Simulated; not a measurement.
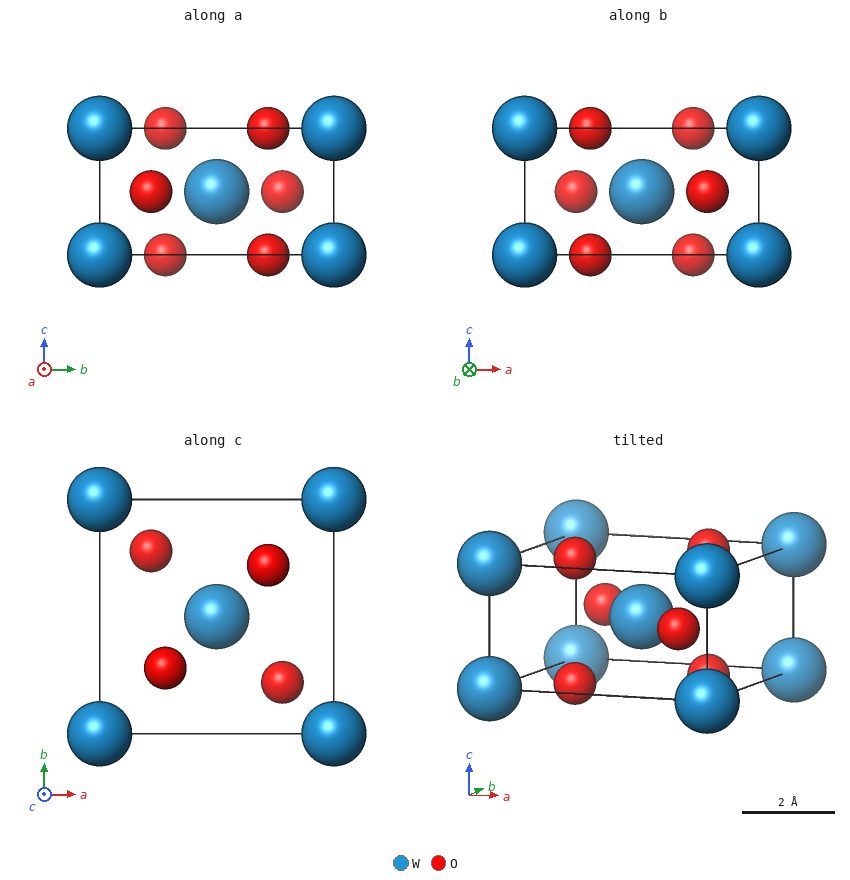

A spheres-only rendering, viewed along the a axis, along the b axis, along the c axis and slightly off an axis. Lines trace the edges of the conventional unit cell.

Lattice parameters: a = 5.095 Å, b = 5.095 Å, c = 2.753 Å, α = 90.00°, β = 90.00°, γ = 90.00°. Put a along x and b in the xy plane.

Question: From the views, write a POSCAR file, with free fractional coordinates to two decimals.

Answer:
```
W O
1.0
     5.095    0.000    0.000
     0.000    5.095    0.000
     0.000    0.000    2.753
W O
2 4
Direct
  0.00 0.00 0.00
  0.50 0.50 0.50
  0.28 0.28 0.00
  0.72 0.72 0.00
  0.78 0.22 0.50
  0.22 0.78 0.50
```

The starting point was a structure type filled with these elements by a generator (whether the compound takes this form wasn't checked). Earlier steps of the study may have refined or changed the cell and positions. It went into a calculation with the program.

At this level of theory the cell isn't at rest (stretched, at -15 GPa), so its distances can differ from those at equilibrium, the more so the softer the solid.

The PBE single point behind this (6 atoms in its input) took 12 s on one thread of Intel Xeon at 2.7 GHz, with a peak memory of 0.49 GiB. Command: `dft run input.yaml --threads 1 --pin off --max-ram 2560MiB --backend cpu --events-out ev --progress --plain --runs-dir out`. The host was shared, so the time is rough. The program was a development build.
